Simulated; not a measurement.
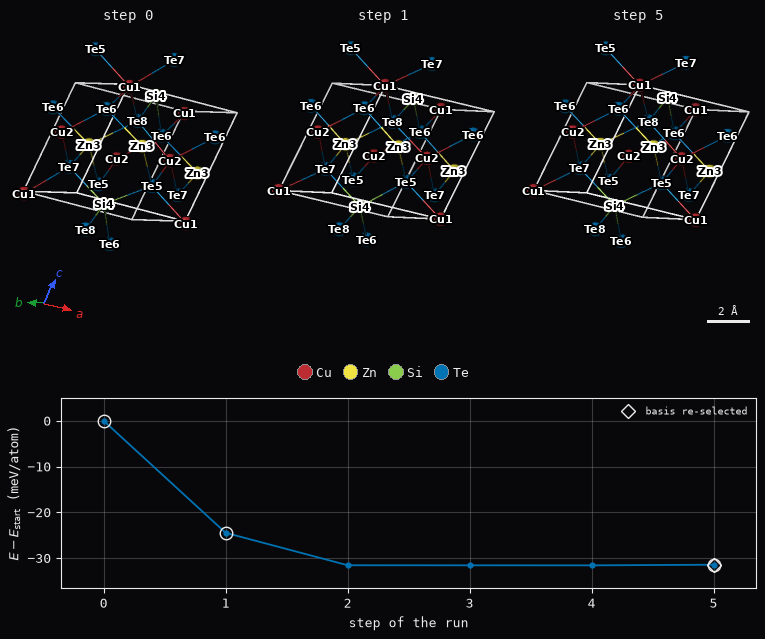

Frames of a relaxation of solid ZnCu₂SiTe₄ (built on the kesterite type), marked on the history of the run. The picture is a ball-and-stick view of the cell of the calculation, reduced to other axes, seen from a free direction. Lengths and directions refer to the drawn axes.

Case: shaken.

These are results of an electronic-structure code, DFT, PBEsol, plane waves, PAW, not measurements.

The input:
```yaml
crystal:
  lattice:
    - [-3.021727489, 2.8781686066, 5.9414026362]
    - [2.9525830238, -3.0264677157, 5.9812684413]
    - [3.0458610698, 3.0506012965, -6.0160926745]
  atoms:
    - { symbol: Cu, position: [-0.0021843371, 0.0094999777, -0.0096546357] }
    - { symbol: Cu, position: [0.7592053798, 0.2579028242, 0.5067396628] }
    - { symbol: Zn, position: [0.2567349835, 0.7494986295, 0.5034977271] }
    - { symbol: Si, position: [0.5004727859, 0.4957508025, 0.0118358506] }
    - { symbol: Te, position: [0.1194445915, 0.6341142006, 0.9834998766] }
    - { symbol: Te, position: [0.4010797012, 0.3854155177, 0.5243683629] }
    - { symbol: Te, position: [0.6251902521, 0.112691976, -0.0017878695] }
    - { symbol: Te, position: [0.8613230255, 0.8738988587, 0.4914796765] }
kpoints:
  mp_grid: { grid: [4, 4, 4] }
hamiltonian:
  xc: pbesol
scf:
  occupations: { method: fermi_dirac, width: 0.05 }
relax:
  f_tol: 0.01
  cell: {}
  max_steps: 120
```

Launched with:
```bash
dft run input.yaml --threads 4 --pin off --max-ram 4608MiB --backend cpu --events-out ev --progress --plain --runs-dir out
```

### What happens along the run?

Te7 moves most relative to the cell: 0.13 Å along [1 −1 −3]. By element the largest moves are Te 0.13 Å, Si 0.12 Å, Cu 0.10 Å, Zn 0.03 Å. Cell: a 5.929 → 5.935 Å (+0.1 %), b 5.999 → 5.935 Å (−1.1 %), c 7.223 → 7.234 Å (+0.1 %), β 66.8° → 65.8°, γ 89.5° → 90.0°. Volume −2.1 %. Near-neighbour distances that change, for instance: Zn3–Te5 2.752 → 2.614 Å, Si4–Te6 2.680 → 2.558 Å, Zn3–Te7 2.496 → 2.614 Å, Cu1–Te6 2.661 → 2.558 Å. Among the angles between lasting bonds that change: Te6–Si4–Te8 104.1° → 110.3°, Te5–Cu1–Te7 105.2° → 110.3°, Te5–Si4–Te7 115.3° → 110.3°. The space group (tolerance 0.01 Å) goes from P1 (No. 1) to I-4 (No. 82). The energy falls by 31.4 meV per atom in 4 accepted moves (5 points after the start). Largest force component: 0.76 eV/Å at the start, 0.003 eV/Å at the end. Pressure: −0.87 GPa at the start and 0.01 GPa at the end. At 1 point the geometry stayed and the basis and grid were re-selected for the new cell (energy shift of 0.1 meV per atom at most each time). Cost: 68 s on 4 threads of Arm Neoverse V2, on a shared host, peak memory 0.89 GiB. From step 0 to 1: Si and Te atoms move most (0.19 Å), volume −3.1 %, energy −24.5 meV per atom. From step 1 to 5: Te6 moves most (0.08 Å), volume +1.0 %, energy −7.0 meV per atom.

```
step  E − E(0), meV/atom  largest force component, eV/Å  pressure, GPa  volume, Å³/atom                      note
   0                0.00                         0.7631          -0.87           26.495                          
   1              -24.46                         0.5173           0.63           25.687                          
   2              -31.54                         0.0137           0.11           25.898                          
   3              -31.56                         0.0116           0.00           25.945                          
   4              -31.57                         0.0030           0.01           25.941                          
   5              -31.43                         0.0030           0.01           25.941  same geometry, new basis
```
